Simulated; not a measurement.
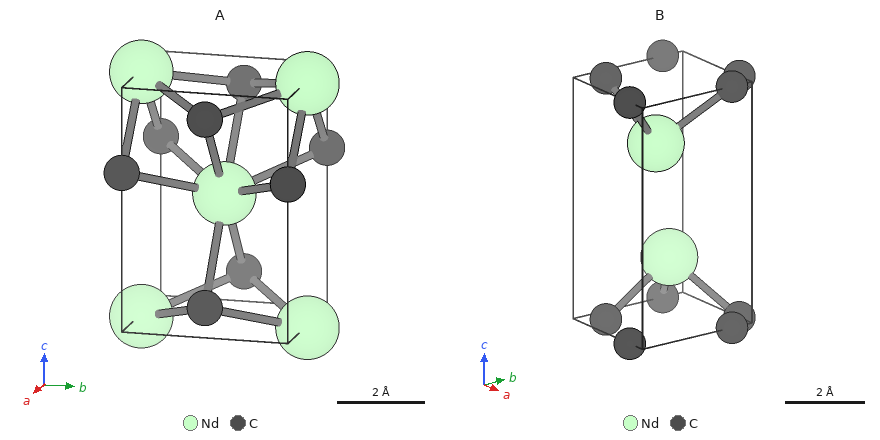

Two structures of Nd$_{2}$C$_{3}$, each relaxed to rest (conventional cells in solid outline, small ones repeated, not to one scale). Method: DFT PBE, scalar-relativistic, plane waves, PAW; 4f electrons in the core of a trivalent norm-conserving potential, without spin polarisation (spin-restricted runs, not always the ground states).

**State the structure in each panel.**

A: 5 atoms a cell on a primitive orthorhombic lattice, Pmm2. B: 5 atoms a cell on a primitive hexagonal lattice, P321.

**Which has the lower energy, and by how much?**

A is lower, by 204 meV/atom at this level of theory (energies at zero smearing). Volumes: A 15.8, B 23.3 Å³/atom.

One or both may be structure types tried for this composition rather than known phases.

Timing: of two timed runs behind this (PBE cell relaxation; inputs of 5 atoms), the shorter took 3.8 min of wall time and the longer 13 min, on one thread of Arm Neoverse V1. The hosts were shared, and the program was a development build.
